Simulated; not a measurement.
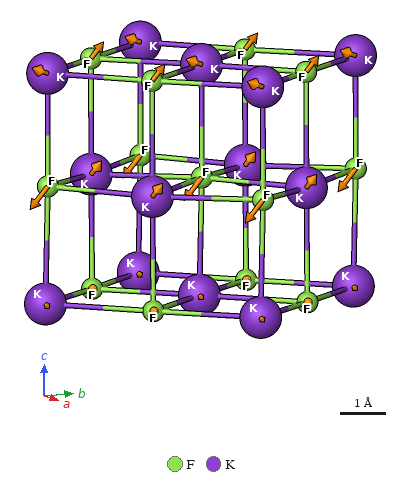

A relaxation of a slab of composition F₈K₈. The starting structure is drawn; orange arrows show the displacements, magnified 10 times.

A ball-and-stick model of the atoms within 5.0 Å of the atom that moves most (axes of the 2 × 2 repeat of the cell, outlined in the plane, without the vacuum), seen slightly off an axis.

These are results of an electronic-structure code, DFT, PBEsol, PAW, plane waves, not measurements.

Input
```yaml
crystal:
  lattice:
    - [2.652982, 2.652982, 0.000000]
    - [-2.652982, 2.652982, 0.000000]
    - [0.000000, 0.000000, 31.570874]
  atoms:
    - { symbol: F, position: [0.500450, 0.500025, 0.206284] }
    - { symbol: F, position: [0.494844, 0.502930, 0.373400] }
    - { symbol: F, position: [0.508084, 0.496808, 0.542188] }
    - { symbol: F, position: [0.500531, 0.492008, 0.709052] }
    - { symbol: F, position: [0.004841, 0.997838, 0.290969] }
    - { symbol: F, position: [0.006013, 0.995041, 0.457994] }
    - { symbol: F, position: [0.001134, 0.013161, 0.627516] }
    - { symbol: F, position: [0.001575, 0.997545, 0.793956] }
    - { symbol: K, position: [0.002777, 0.001396, 0.206201] }
    - { symbol: K, position: [0.008084, 0.001771, 0.374039] }
    - { symbol: K, position: [0.999321, 0.998297, 0.542330] }
    - { symbol: K, position: [0.997833, 0.012707, 0.709400] }
    - { symbol: K, position: [0.506100, 0.497336, 0.289110] }
    - { symbol: K, position: [0.503219, 0.501747, 0.457917] }
    - { symbol: K, position: [0.493360, 0.497018, 0.624985] }
    - { symbol: K, position: [0.508199, 0.498001, 0.793737] }
kpoints:
  mp_grid: { grid: [6, 6, 1] }
hamiltonian:
  xc: pbesol
scf:
  occupations: { method: fermi_dirac, width: 0.01 }
relax:
  f_tol: 0.03
  max_steps: 80
  escape_saddle: false
  adjacent_minimum: "off"
output:
  forces: true
  eigenvalues: true
  populations: true
```

Launched with:
```bash
dft run in.yaml --threads 8 --pin off --max-ram 118750MiB --runs-dir r --events-out ev --progress --plain --backend cuda --devices 0,
```

What did the optimiser do to the structure, and how much energy did it gain?

Answer. F7 moves most relative to the structure's centre: 0.069 Å at 41° to the normal (−c side). By element the largest moves are F 0.069 Å, K 0.049 Å. The lattice vectors keep their values. Near-neighbour distances that change, for instance: F4–K12 2.715 → 2.656 Å, F4–K12 (another image) 2.591 → 2.650 Å, F7–K11 2.690 → 2.648 Å, F3–K15 2.615 → 2.653 Å. Bond angles that change, for instance: K15–F7–K15 176.4° → 179.7°, K11–F7–K15 87.4° → 90.1°, K11–F7–K15 87.5° → 90.1°. The energy falls by 33.0 meV per cell of the calculation in 2 geometry steps. Largest force component: 0.24 eV/Å at the start, 0.019 eV/Å at the end.

The PBEsol relaxation behind this (16 atoms in its input) took 6.4 s (wall time) on one NVIDIA GB300 GPU, with 8 threads of Arm Neoverse V2. The host was shared, so the time is rough. The program was a development build.
